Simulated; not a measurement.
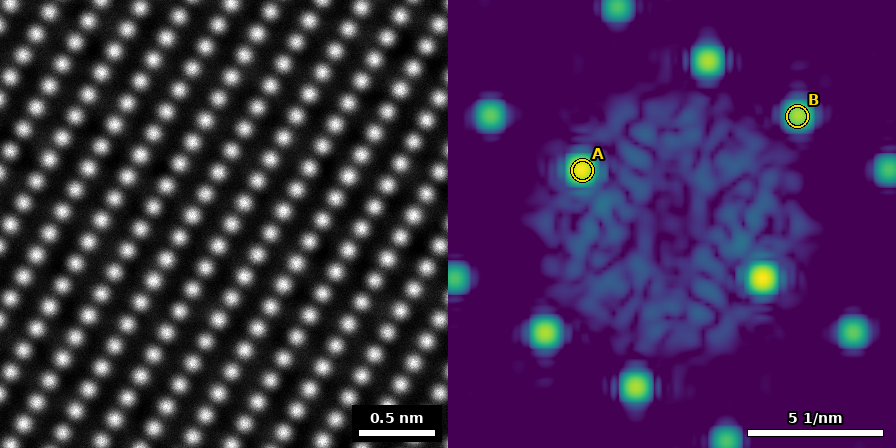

HAADF-like image of Ca (Pm-3m, No. 221) along [221]. The image is simulated as a sum over atoms of Z^1.7, blurred by a 0.89 Å probe (no channelling). Shot noise and the speckle of an amorphous layer were added. Model: coordinates from a relaxation with DFT, revPBE, plane waves (420 eV) with PAW, scalar-relativistic; the starting structure was generated, so it need not be a known form of this composition.

The right panel is the modulus of the image's Fourier transform on a logarithmic scale.

a = 3.591 Å, b = 3.591 Å, c = 3.591 Å, α = 90.00°, β = 90.00°, γ = 90.00°

### Index the marked spots and give their plane spacings (the zone axis points at the viewer; indices equivalent by symmetry, or all signs reversed, are as good).

A: (-1 1 0), d = 2.54 Å; B: (1 0 -2), d = 1.61 Å. A and B enclose 108°, and every spot obeys the zone law hu + kv + lw = 0 for [221].

Time and hardware: the revPBE relaxation behind this needed 2.2 s of wall time on 2 threads of Arm Neoverse V2. Command: `dft run input.yaml --threads 2 --pin off --max-ram 5120MiB --backend cpu --events-out ev --progress --plain --runs-dir out`. The host was shared, and the program was a development build.
